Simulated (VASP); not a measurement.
Band-structure calculation of CaS

- system: CaS (P4/mmm, 2 atoms in the cell)
- method: DFT, r2SCAN, plane waves, PAW (VASP 6.6.1)

The structure was built on a prototype by a generator. The geometry comes from this level: r2SCAN (a point of a series of strains). It belongs to a series of runs on one base structure; here: biaxial_xy strain +3.6%.

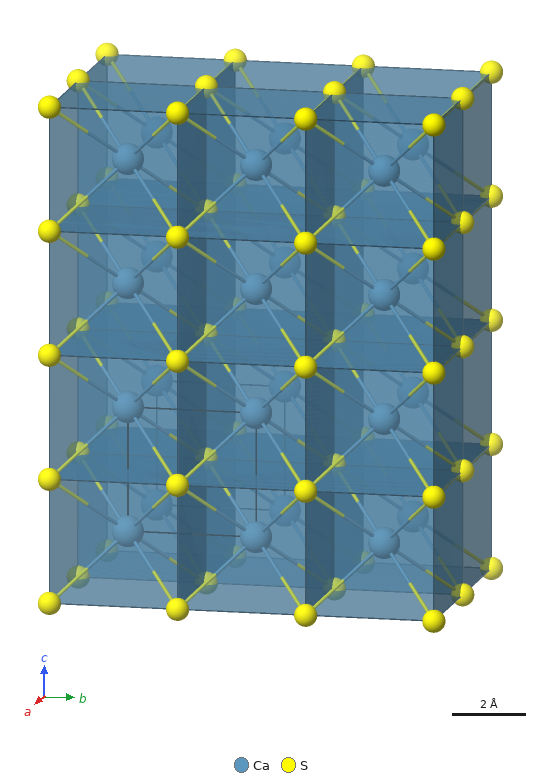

**Figure 1.** The structure (polyhedral view of the cell of the calculation, repeated 1 × 2 × 3, seen slightly off an axis; polyhedra are completed across the faces of the cell).

**INCAR**
```
ENCUT = 520.000000
SIGMA = 0.010000
EDIFF = 1.00e-07
ALGO = Normal
METAGGA = R2SCAN
PREC = Accurate
IBRION = -1
ISIF = 2
ISMEAR = 0
NBANDS = 15
NELM = 120
NSW = 0
LASPH = .TRUE.
LCHARG = .TRUE.
LELF = .TRUE.
LWAVE = .FALSE.
LREAL = .FALSE.
```

**KPOINTS**
```
KPOINTS created by Atomic Simulation Environment
0
Gamma
8 8 8
0 0 0
```

**KPOINTS_OPT**
```
special points
4
Reciprocal
0.0000000000 0.0000000000 0.0000000000 1
0.0000000000 0.5000000000 0.0000000000 1
0.5000000000 0.5000000000 0.0000000000 1
0.5000000000 0.5000000000 0.5000000000 1
```

**POSCAR**
```
Ca S
 1.0000000000000000
     3.6020325733999998    0.0000000000000000    0.0000000000000000
     0.0000000000000000    3.6020325733999998    0.0000000000000000
     0.0000000000000000    0.0000000000000000    3.4768654184000001
 Ca  S
   1   1
Cartesian
  0.0000000000000000  0.0000000000000000  0.0000000000000000
  1.8010162866999999  1.8010162866999999  1.7384327091999998
```

Launched with:
```bash
mpirun -np 1 vasp_std
```

**OSZICAR**
```
N       E                     dE             d eps       ncg     rms          rms(c)
DAV:   1     0.994649019249E+02    0.99465E+02   -0.77592E+03  2250   0.103E+03
DAV:   2    -0.171799349552E+02   -0.11664E+03   -0.10990E+03  2733   0.261E+02
DAV:   3    -0.221000410809E+02   -0.49201E+01   -0.48434E+01  3094   0.503E+01
DAV:   4    -0.223386169477E+02   -0.23858E+00   -0.23838E+00  3178   0.983E+00
DAV:   5    -0.223401744368E+02   -0.15575E-02   -0.15574E-02  3071   0.857E-01    0.520E+00
DAV:   6    -0.190943950632E+02    0.32458E+01   -0.14708E+00  3277   0.108E+01    0.450E+00
DAV:   7    -0.191033255332E+02   -0.89305E-02   -0.31498E-01  2866   0.359E+00    0.150E+00
DAV:   8    -0.190969163373E+02    0.64092E-02   -0.44916E-02  2712   0.148E+00    0.966E-01
DAV:   9    -0.190956510167E+02    0.12653E-02   -0.75205E-03  2782   0.900E-01    0.280E-01
DAV:  10    -0.190957612169E+02   -0.11020E-03   -0.36086E-04  2722   0.163E-01    0.542E-02
DAV:  11    -0.190957774382E+02   -0.16221E-04   -0.21046E-04  2712   0.872E-02    0.201E-02
DAV:  12    -0.190957709278E+02    0.65104E-05   -0.25276E-05  2873   0.351E-02    0.470E-03
DAV:  13    -0.190957711426E+02   -0.21481E-06   -0.18524E-06  2638   0.107E-02    0.222E-03
DAV:  14    -0.190957710551E+02    0.87434E-07   -0.70867E-08  2534   0.171E-03
   1 F= -.19095771E+02 E0= -.19095771E+02  d E =-.257956E-72
       N       E                     dE             ncg
DAV:   1     0.149842510544E+04   -0.19993E+04      120
DAV:   2     0.103197201191E+04   -0.46645E+03      155
DAV:   3     0.101687273385E+04   -0.15099E+02      148
DAV:   4     0.101628238344E+04   -0.59035E+00      174
DAV:   5     0.101627811552E+04   -0.42679E-02      162
DAV:   6     0.101627795395E+04   -0.16157E-03      166
DAV:   7     0.101627795273E+04   -0.12271E-05      170
DAV:   8     0.101627795269E+04   -0.36137E-07      132
```

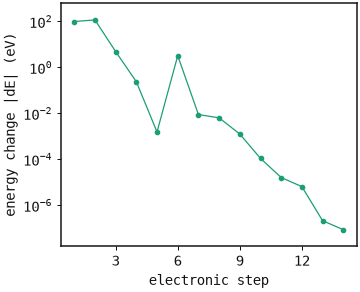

**Figure 2.** Convergence of the self-consistent field: energy change |dE| against the electronic step. It takes 14 electronic steps. The density is held fixed in the first few steps, and dE rises again when its update begins.

**Parts of OUTCAR**
```
k-points           NKPTS =     75   k-points in BZ     NKDIM =     75   number of bands    NBANDS=     15

   NELECT =      16.0000    total number of electrons

   dimension x,y,z NGX =    28 NGY =   28 NGZ =   28
   dimension x,y,z NGXF=    56 NGYF=   56 NGZF=   56

  energy-cutoff  :      520.00
  volume of cell :       45.11
      direct lattice vectors                 reciprocal lattice vectors
     3.602032573  0.000000000  0.000000000     0.277621032  0.000000000  0.000000000
     0.000000000  3.602032573  0.000000000     0.000000000  0.277621032  0.000000000
     0.000000000  0.000000000  3.476865418     0.000000000  0.000000000  0.287615389

 k-points in reciprocal lattice and weights: KPOINTS created by Atomic Simulation Env
   0.00000000  0.00000000  0.00000000       0.002
   0.12500000  0.00000000  0.00000000       0.008
   0.25000000  0.00000000  0.00000000       0.008
   0.37500000  0.00000000  0.00000000       0.008
   0.50000000  0.00000000  0.00000000       0.004
   0.12500000  0.12500000  0.00000000       0.008
   0.25000000  0.12500000  0.00000000       0.016
   0.37500000  0.12500000  0.00000000       0.016
   0.50000000  0.12500000  0.00000000       0.008
   0.25000000  0.25000000  0.00000000       0.008
   0.37500000  0.25000000  0.00000000       0.016
   0.50000000  0.25000000  0.00000000       0.008
   0.37500000  0.37500000  0.00000000       0.008
   0.50000000  0.37500000  0.00000000       0.008
   0.50000000  0.50000000  0.00000000       0.002
   0.00000000  0.00000000  0.12500000       0.004
   0.12500000  0.00000000  0.12500000       0.016
   0.25000000  0.00000000  0.12500000       0.016
   0.37500000  0.00000000  0.12500000       0.016
   0.50000000  0.00000000  0.12500000       0.008
   0.12500000  0.12500000  0.12500000       0.016
   0.25000000  0.12500000  0.12500000       0.031
   0.37500000  0.12500000  0.12500000       0.031
   0.50000000  0.12500000  0.12500000       0.016
   0.25000000  0.25000000  0.12500000       0.016
   0.37500000  0.25000000  0.12500000       0.031
   0.50000000  0.25000000  0.12500000       0.016
   0.37500000  0.37500000  0.12500000       0.016
   0.50000000  0.37500000  0.12500000       0.016
   0.50000000  0.50000000  0.12500000       0.004
   0.00000000  0.00000000  0.25000000       0.004
   0.12500000  0.00000000  0.25000000       0.016
   0.25000000  0.00000000  0.25000000       0.016
   0.37500000  0.00000000  0.25000000       0.016
   0.50000000  0.00000000  0.25000000       0.008
   0.12500000  0.12500000  0.25000000       0.016
   0.25000000  0.12500000  0.25000000       0.031
   0.37500000  0.12500000  0.25000000       0.031
   0.50000000  0.12500000  0.25000000       0.016
   0.25000000  0.25000000  0.25000000       0.016
   0.37500000  0.25000000  0.25000000       0.031
   0.50000000  0.25000000  0.25000000       0.016
   0.37500000  0.37500000  0.25000000       0.016
   0.50000000  0.37500000  0.25000000       0.016
   0.50000000  0.50000000  0.25000000       0.004
   0.00000000  0.00000000  0.37500000       0.004
   0.12500000  0.00000000  0.37500000       0.016
   0.25000000  0.00000000  0.37500000       0.016
   0.37500000  0.00000000  0.37500000       0.016
   0.50000000  0.00000000  0.37500000       0.008
   0.12500000  0.12500000  0.37500000       0.016
   0.25000000  0.12500000  0.37500000       0.031
   0.37500000  0.12500000  0.37500000       0.031
   0.50000000  0.12500000  0.37500000       0.016
   0.25000000  0.25000000  0.37500000       0.016
   0.37500000  0.25000000  0.37500000       0.031
   0.50000000  0.25000000  0.37500000       0.016
   0.37500000  0.37500000  0.37500000       0.016
   0.50000000  0.37500000  0.37500000       0.016
   0.50000000  0.50000000  0.37500000       0.004
   0.00000000  0.00000000  0.50000000       0.002
   0.12500000  0.00000000  0.50000000       0.008
   0.25000000  0.00000000  0.50000000       0.008
   0.37500000  0.00000000  0.50000000       0.008
   0.50000000  0.00000000  0.50000000       0.004
   0.12500000  0.12500000  0.50000000       0.008
   0.25000000  0.12500000  0.50000000       0.016
   0.37500000  0.12500000  0.50000000       0.016
   0.50000000  0.12500000  0.50000000       0.008
   0.25000000  0.25000000  0.50000000       0.008
   0.37500000  0.25000000  0.50000000       0.016
   0.50000000  0.25000000  0.50000000       0.008
   0.37500000  0.37500000  0.50000000       0.008
   0.50000000  0.37500000  0.50000000       0.008
   0.50000000  0.50000000  0.50000000       0.002

 E-fermi :   4.2582

 k-point     1 :       0.0000    0.0000    0.0000
  band No.  band energies     occupation
      1     -38.6673      2.00000
      2     -18.7001      2.00000
      3     -18.6951      2.00000
      4     -18.6951      2.00000
      5      -8.8493      2.00000
      6       3.0652      2.00000
      7       3.0652      2.00000
      8       3.4918      2.00000
      9       5.9022      0.00000
     10       5.9241      0.00000
     11       7.4672      0.00000
     12       9.2594      0.00000
     13       9.4189      0.00000
     14       9.4189      0.00000
     15      14.1306      0.00000

 k-point     2 :       0.1250    0.0000    0.0000
  band No.  band energies     occupation
      1     -38.6654      2.00000
      2     -18.7236      2.00000
      3     -18.6976      2.00000
      4     -18.6925      2.00000
      5      -8.7542      2.00000
      6       2.2283      2.00000
      7       3.0385      2.00000
      8       3.4701      2.00000
      9       6.0311      0.00000
     10       6.4772      0.00000
     11       8.0624      0.00000
     12       9.3406      0.00000
     13       9.4596      0.00000
     14       9.4801      0.00000
     15      13.7533      0.00000

 k-point     3 :       0.2500    0.0000    0.0000
  band No.  band energies     occupation
      1     -38.6607      2.00000
      2     -18.7914      2.00000
      3     -18.6917      2.00000
      4     -18.6861      2.00000
      5      -8.5100      2.00000
      6       0.8850      2.00000
      7       2.9727      2.00000
      8       3.4158      2.00000
      9       6.3333      0.00000
     10       7.4539      0.00000
     11       9.2502      0.00000
     12       9.5614      0.00000
     13       9.5900      0.00000
     14       9.6708      0.00000
     15      12.8357      0.00000

 k-point     4 :       0.3750    0.0000    0.0000
  band No.  band energies     occupation
      1     -38.6560      2.00000
      2     -18.8580      2.00000
      3     -18.6858      2.00000
      4     -18.6796      2.00000
      5      -8.2395      2.00000
      6      -0.1381      2.00000
      7       2.9052      2.00000
      8       3.3589      2.00000
      9       6.6961      0.00000
     10       8.6365      0.00000
     11       9.6684      0.00000
     12       9.9476      0.00000
     13       9.9593      0.00000
     14      10.0257      0.00000
     15      11.9557      0.00000

 k-point     5 :       0.5000    0.0000    0.0000
  band No.  band energies     occupation
      1     -38.6540      2.00000
      2     -18.8853      2.00000
      3     -18.6833      2.00000
      4     -18.6770      2.00000
      5      -8.1176      2.00000
      6      -0.5202      2.00000
      7       2.8768      2.00000
      8       3.3347      2.00000
      9       6.8749      0.00000
     10       9.5134      0.00000
     11       9.7145      0.00000
     12       9.9950      0.00000
     13      10.1027      0.00000
     14      10.1791      0.00000
     15      11.6107      0.00000

 [... the levels of 69 k-points are left out ...]

 k-point    75 :       0.5000    0.5000    0.5000
  band No.  band energies     occupation
      1     -38.6223      2.00000
      2     -18.8821      2.00000
      3     -18.8061      2.00000
      4     -18.8061      2.00000
      5      -7.1904      2.00000
      6       0.5389      2.00000
      7       0.5805      2.00000
      8       0.5805      2.00000
      9       9.1301      0.00000
     10       9.1301      0.00000
     11       9.1538      0.00000
     12      10.3751      0.00000
     13      10.4721      0.00000
     14      10.4721      0.00000
     15      10.5067      0.00000

  Total       -1.6763434     -1.6763434      0.1459473      0.0000000     -0.0000000     -0.0000000
  in kB      -59.5374757    -59.5374757      5.1835042      0.0000000     -0.0000000     -0.0000000
  external PRESSURE =     -37.9638157 kB  Pullay stress =       0.0000000 kB

 POSITION                                       TOTAL-FORCE (eV/Angst)
 -----------------------------------------------------------------------------------
      0.00000      0.00000      0.00000         0.000000      0.000000      0.000000
      1.80102      1.80102      1.73843         0.000000      0.000000      0.000000
 -----------------------------------------------------------------------------------
    total drift:                               -0.000000      0.000000      0.000000

  FREE ENERGIE OF THE ION-ELECTRON SYSTEM (eV)
  ---------------------------------------------------
  free  energy   TOTEN  =       -19.0957710551 eV

  energy  without entropy=      -19.0957710551  energy(sigma->0) =      -19.09577106
```

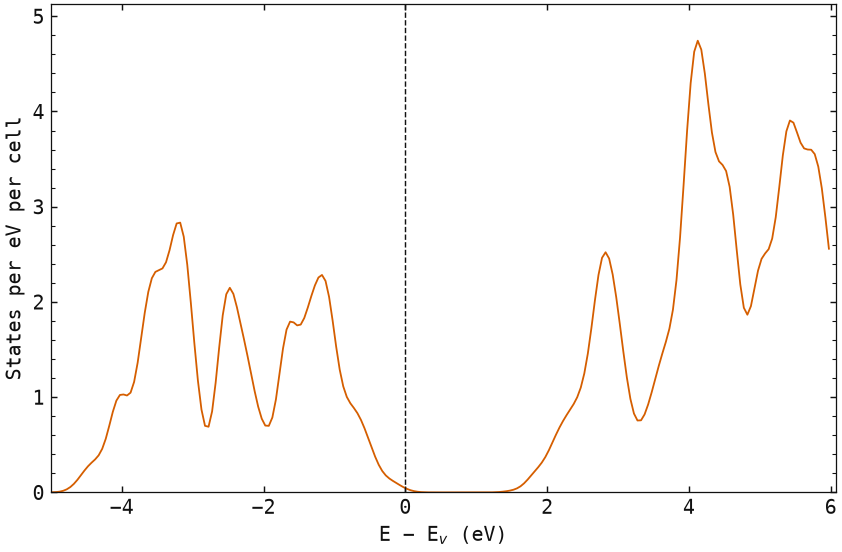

**Figure 3.** Density of states (the curve is built from the levels of the k mesh with Gaussians 0.3 eV wide, which also blur the band edges), with energies from the valence-band top. There is a gap of 1.51 eV on the k-point mesh. Small ripples come from the finite k-point mesh.

**Key numbers**

```json
{"quantity": "outcome", "value": "converged"}
{"quantity": "space group (tolerance 0.01 Å)", "value": "P4/mmm (123)"}
{"quantity": "electrons treated", "value": "16"}
{"quantity": "free energy", "value": "−19.0958 eV"}
{"quantity": "Fermi energy", "value": "4.258 eV"}
{"quantity": "band gap", "value": "1.51 eV"}
{"quantity": "pressure", "value": "−3.80 GPa"}
{"quantity": "largest force (length of the vector)", "value": "under 0.001 eV/Å"}
{"quantity": "hardware", "value": "1 CPU thread, shared host"}
{"quantity": "wall time", "value": "70 s"}
{"quantity": "peak memory", "value": "0.22 GiB"}
```

Hardware: one MPI rank of Intel Xeon 6975P-C. The machine was shared with other jobs.
